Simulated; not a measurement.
Input

```
crystal:
  lattice:
    - [6.7256090187, 0.0, 0.0]
    - [-3.3628045094, 5.8245482661, 0.0]
    - [0.0, 0.0, 2.7926321115]
  atoms:
    - { symbol: Ta, position: [0.0, 0.0, 0.5] }
    - { symbol: Al, position: [0.1989706668, 0.8010293332, 0.0] }
    - { symbol: Al, position: [0.1989706668, 0.3979413336, 0.0] }
    - { symbol: Al, position: [0.6020586664, 0.8010293332, 0.0] }
basis:
  ecutwfc: 420
kpoints:
  mp_grid: { grid: [12, 12, 16] }
hamiltonian:
  xc: pbe
scf:
  occupations: { method: gaussian, width: 0.1 }
output:
  forces: true
  stress: true
  eigenvalues: true
  write_density: true
  write_potential: true
  elf: true
  volumetric_format: npy
relax:
  adjacent_minimum: "off"
  f_tol: 0.01
  max_steps: 80
  cell: { stress_tol: 0.05 }
```

Launched as:

```sh
dft run input.yaml --threads 1 --pin off --max-ram 2560MiB --backend cpu --events-out ev --progress --plain --runs-dir out
```

Below, planes, directions and counts refer to the conventional cell (a = 6.74 Å, b = 6.74 Å, c = 2.81 Å, α = 90.00°, β = 90.00°, γ = 120.00°).

The fields are those of the relaxed geometry.

Space group P-6m2; a structure generated by program, which may or may not match a known phase.

All numbers below come from an electronic-structure code, DFT PBE, scalar-relativistic, plane waves, PAW.

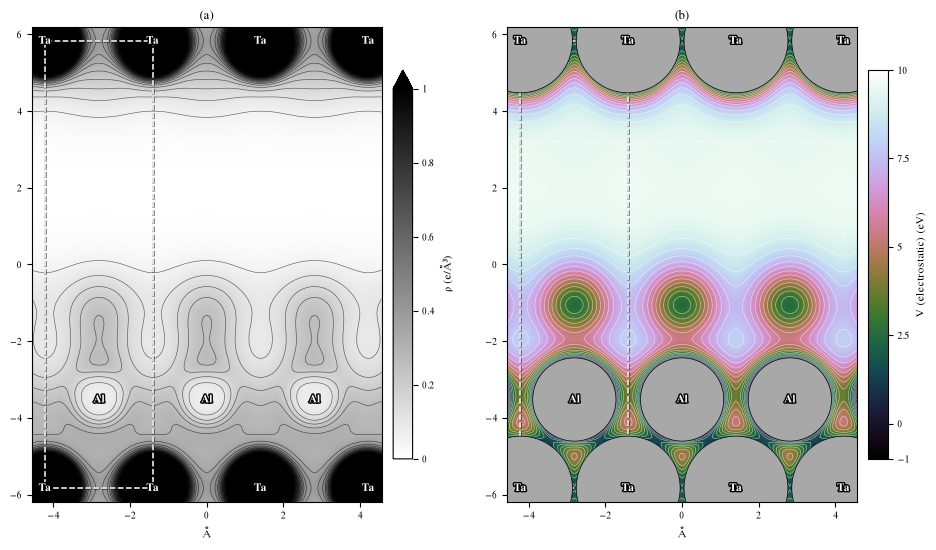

TaAl$_{3}$. (a) valence charge density (pseudo); (b) electrostatic potential energy of an electron on the (110) plane of the conventional cell. Grey discs cover the atomic cores in the potential map.

Core electrons are frozen (PAW), and the valence fields are smoothed inside the atomic spheres.

Describe what can be read from this map.

Answer.
- The plane passes through Ta and Al nuclei.
- Ta–Al (2.71 Å): ρ is about 0.32 e/Å³ halfway.
- Ta–Ta (2.81 Å): ρ is about 0.39 e/Å³ halfway.
- Al–Al (2.81 Å): ρ at the midpoint is about 0.23 e/Å³.
- The density dies away to nearly zero in the voids.
- Outside the cores the potential energy rises away from the atoms and is highest about 3.5 Å from the nearest atoms; its zero is arbitrary.

Metal or insulator at this level of theory?

Answer. It has no gap at the Fermi level in this calculation.

The PBE cell relaxation behind this (4 atoms in its input) needed 1.7 min on one thread of Intel Xeon at 2.7 GHz, with a peak memory of 0.6 GiB. The host was shared, and the program was a development build.
